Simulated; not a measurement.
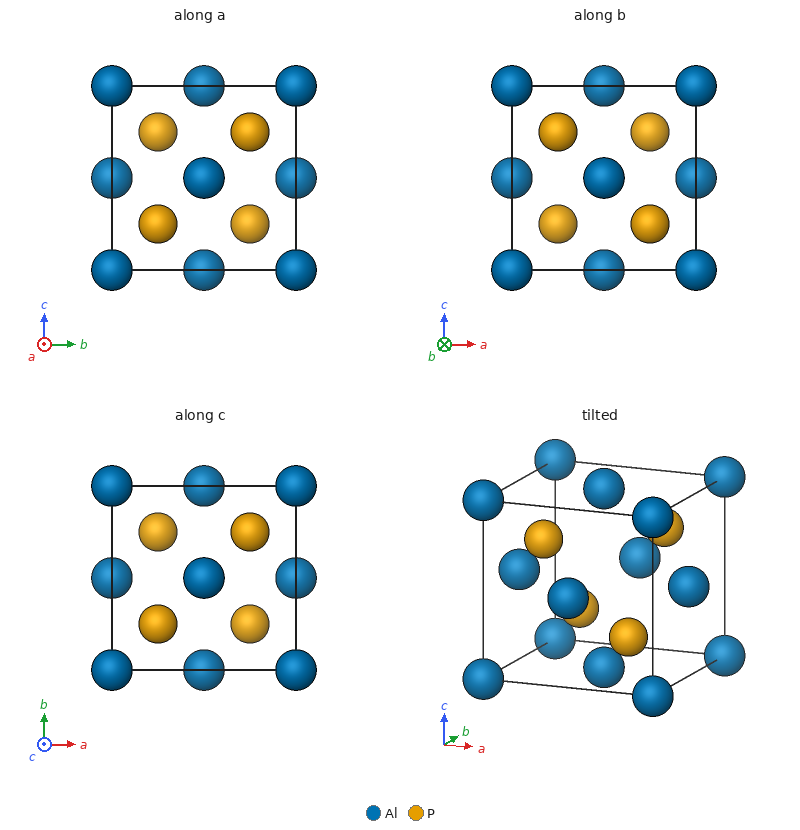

The image is a spheres-only drawing of a crystal, viewed along the a axis, along the b axis, along the c axis and slightly off an axis. The box is the conventional unit cell; atoms on or close to its faces, edges and corners are drawn wherever they repeat.

Lattice parameters: a = 5.367 Å, b = 5.367 Å, c = 5.367 Å, α = 90.00°, β = 90.00°, γ = 90.00°. Put a along x and b in the xy plane.

Question: Express the structure as a POSCAR file.

Answer:
```
Al P
1.0
     5.367    0.000    0.000
     0.000    5.367    0.000
     0.000    0.000    5.367
Al P
4 4
Direct
  0.0000 0.0000 0.0000
  0.0000 0.5000 0.5000
  0.5000 0.0000 0.5000
  0.5000 0.5000 0.0000
  0.2500 0.2500 0.7500
  0.2500 0.7500 0.2500
  0.7500 0.2500 0.2500
  0.7500 0.7500 0.7500
```

The structure was taken from a structure type filled with these elements by a generator (whether the compound takes this form wasn't checked). The cell was then strained or its atoms displaced on purpose. It was run through an electronic-structure code as a DFT input.

At this level of theory the cell isn't at rest (compressed, at 6 GPa), so its distances can differ from those at equilibrium, the more so the softer the solid.

Timing: the HSE06 single point behind this (2 atoms in its input) took 12 s of wall time on 4 threads (processor not recorded). The program was a development build.
